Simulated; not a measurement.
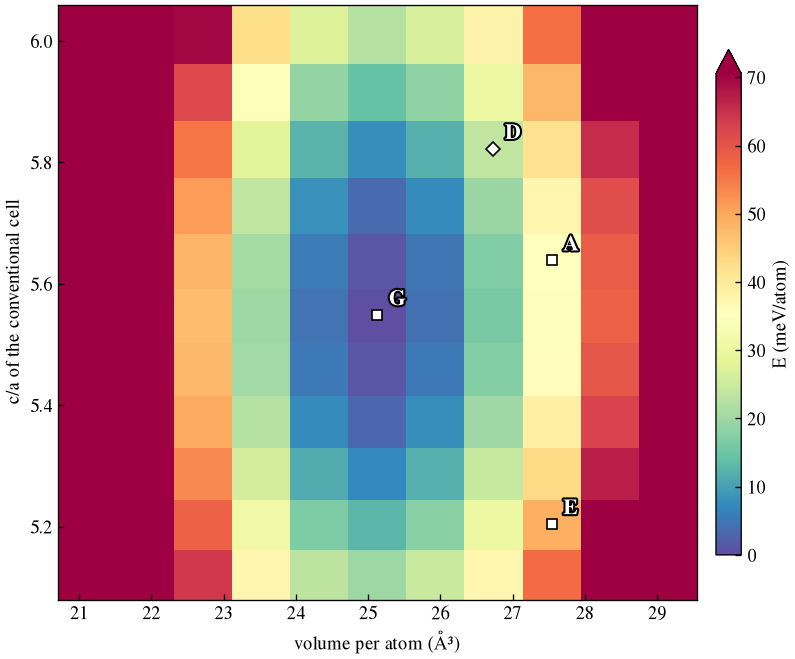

KLuS₂ (R-3m, No. 166; 4 atoms in the cell). 
- The energy is mapped over volume and the cell's shape.
- First axis: volume per atom. Second axis: c/a of the conventional cell.
- Nothing is relaxed (fractional coordinates fixed).
- The scan uses an 11 × 11 grid.
- Points are written as (first, second).
- Energies: meV/atom, counted from the lowest grid point.
- Method: DFT PBE, scalar-relativistic, plane waves, PAW. Settings: cutoff 420 eV, k-mesh 9×9×9, gaussian smearing 0.05 eV, no spin polarisation.

Drawn: one coloured cell a grid point, one colour for all values above the top of the scale, lettered points.

Is G the lowest point of the computed grid?

Yes. G, at (25.13 Å³, 5.549), has the lowest energy of the grid.

What kind of point is each of A, D, E, G: minimum, saddle, maximum or slope?

A: on a slope; D: on a slope; E: on a slope; G: minimum. (In these two coordinates alone; a stationary point may lie a little off the grid point.)

Cost: the run behind this (4 atoms in its input) took 5.5 min on 4 threads of Intel Xeon Platinum 8488C (Sapphire Rapids). The command was `dft run input.yaml --threads 4 --pin off --max-ram 10240MiB --backend cpu --events-out ev --progress --plain --runs-dir out`. The host was shared, and the program was a development build.
